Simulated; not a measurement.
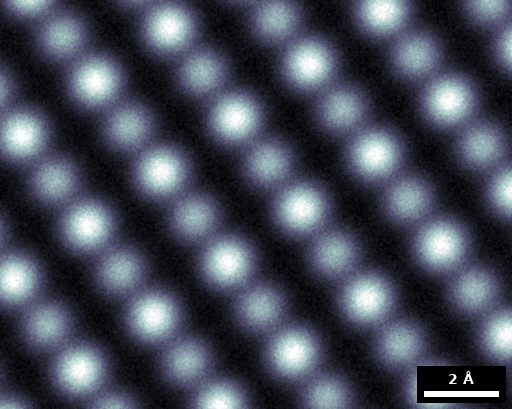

Z-contrast image of Zr₃Al (Pm-3m, No. 221). Simulated incoherent Z contrast: every atom adds Z^1.7 spread by a probe of 0.93 Å full width; channelling and multiple scattering are left out. The display is stretched by a gamma of 0.65; percentages refer to the linear signal. Shot noise was added. Model: the input geometry of a calculation.

```xyz
4
Lattice="4.3295 0.0000 0.0000 0.0000 4.3295 0.0000 0.0000 0.0000 4.3295" Properties=species:S:1:pos:R:3 pbc="T T T"
Zr    0.0000    2.1648    2.1648
Zr    2.1648    2.1648    0.0000
Zr    2.1648    0.0000    2.1648
Al    0.0000    0.0000    0.0000
```

Question: Along which zone axis is the crystal seen: [210], [001], [111] or [211]? (Directions equivalent by symmetry count as one.)

Answer: [211]. The projected cells are 1.94 × 4.33 Å, 90° for [210]; 4.33 × 4.33 Å, 90° for [001]; 3.54 × 3.54 Å, 120° for [111]; 2.50 × 3.06 Å, 90° for [211], and the image repeats as the [211] one does.

Run time: the PBEsol single point behind this (4 atoms in its input) needed 6.6 s (wall time) on 4 threads (processor not recorded). The program was a development build.
